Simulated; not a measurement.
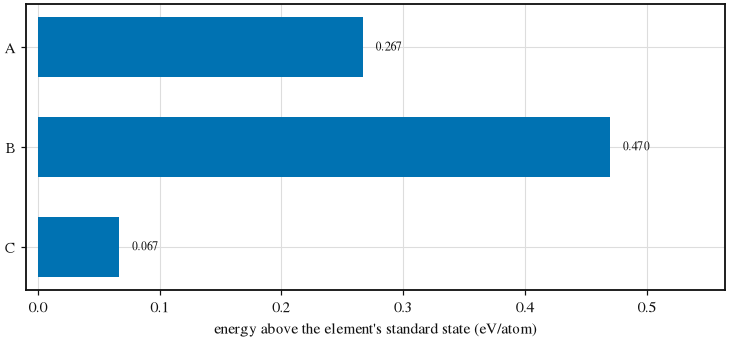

The picture above shows the energy above the element's standard state of each starting structure type for Co. The labels are replaced by letters. In alphabetical order the cases are: alpha-gallium type; omega type; simple hexagonal.

Method: a formula put on the sites of a structure type, uncorrected energy per atom over the elements' standard states (H N O F Cl as gases), plane-wave PAW DFT, cell and atoms relaxed at 0 K and 0 GPa, spin start parallel or as listed, metals to 4 meV/atom. Level: r2SCAN, collinear spin.

wave cutoff 500 eV.

The names give the starting types; a cell can relax into another structure.

> Which letter stands for which starting structure type?

A: alpha-gallium type (0.267 eV/atom); B: simple hexagonal (0.470 eV/atom); C: omega type (0.067 eV/atom).

Caveats: state may not be the lowest.

Run times: 3 timed runs behind this (r2SCAN cell relaxation) needed 4.2 to 12 min of wall time each, on 1 to 4 threads (processor not recorded). The program was a development build.
